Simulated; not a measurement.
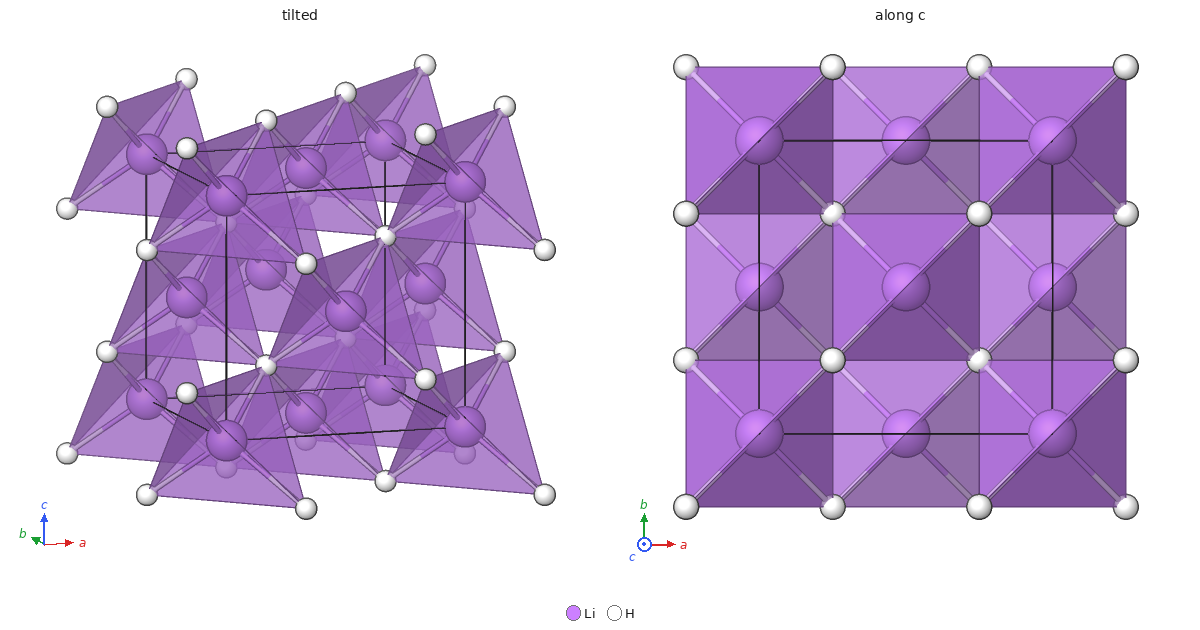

Crystal structure, polyhedral style, seen slightly off an axis and along the c axis. The lines enclose the drawn cell (a repeat of the simulation cell); boundary atoms appear with their images. Some atoms of the next cells are drawn as well.

LiH, a = 4.290 Å, b = 4.290 Å, c = 4.242 Å, α = 90.00°, β = 90.00°, γ = 90.00°. Strictly the space group is I-4m2 (No. 119, within 0.01 Å). It is a distorted form of a face-centred cubic structure, space group F-43m (No. 216) within 0.25 Å: zinc blende (sphalerite type). The model was built from a structure type filled with these elements by a generator (whether the compound takes this form wasn't checked). The cell was then strained or its atoms displaced on purpose. The program was used for an electronic-structure calculation on it.

This one geometry was computed with an electronic-structure code (DFT, plane waves, PAW) at three levels of theory: PBE, HSE06 and r2SCAN. It was relaxed with r2SCAN and then strained.

How does the band gap change with the level of theory?

Answer. PBE: a gap of 4.20 eV, indirect; r2SCAN: a gap of 4.73 eV, indirect; HSE06: a gap of 5.25 eV, indirect.

Collect the results in a table.

Answer.
| level | cutoff (eV) | k-mesh of the run's cell | gap (eV) | pressure (GPa) |
| --- | --- | --- | --- | --- |
| PBE | 420 | 10×10×10 | 4.20 | 0.3 |
| HSE06 | 420 | 8×8×8 | 5.25 | 0.0 |
| r2SCAN | 500 | 10×10×10 | 4.73 | 0.4 |

Gaps are taken on the k-mesh, the band path or extra points of each run.

Wall time of the runs with 2 atoms in the input: PBE single point, 0.47 s; r2SCAN single point, 0.95 s; HSE06 single point, 9.5 s. They ran on 4 threads (processor not recorded). Each time covers all that its run computed. The program was a development build.
